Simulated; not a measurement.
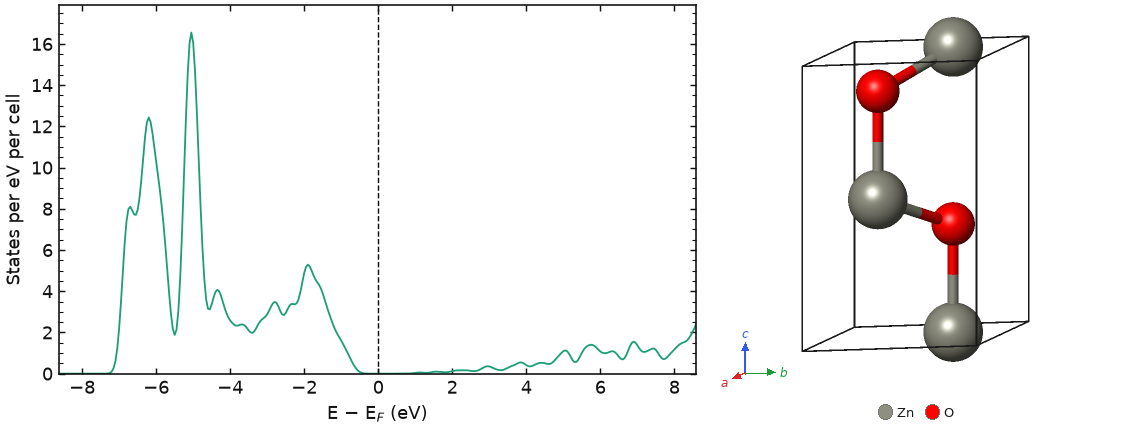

Describe the figure.

Density of states of ZnO, space group P6_3mc (No. 186), 4 atoms in the cell, wurtzite type, beside the structure. Level of theory: DFT, r2SCAN+rVV10, plane waves, PAW, no spin polarisation, 12×12×6 k mesh, 500 eV cutoff, Fermi-Dirac smearing of 0.03 eV. Energies are counted from the Fermi level. The curve is built from the levels of the k mesh with Gaussians 0.3 eV wide, which also blur the band edges.

There is a gap; over the k points computed it is 1.19 eV (direct among those points). The upper group of valence states starts about 6.3 eV under the valence-band top (which lies at −0.6 eV on this axis), with a gap beneath it; it holds about 32 electrons a cell. Within the window shown, the tallest peak of the filled states lies 4.4 eV under the valence-band top, at about 17 states per eV and cell.

Run time: the r2SCAN+rVV10 single point behind this (4 atoms in its input) took 12 s on 2 threads of Arm Neoverse V2. The host was shared with other jobs. The program was a development build.
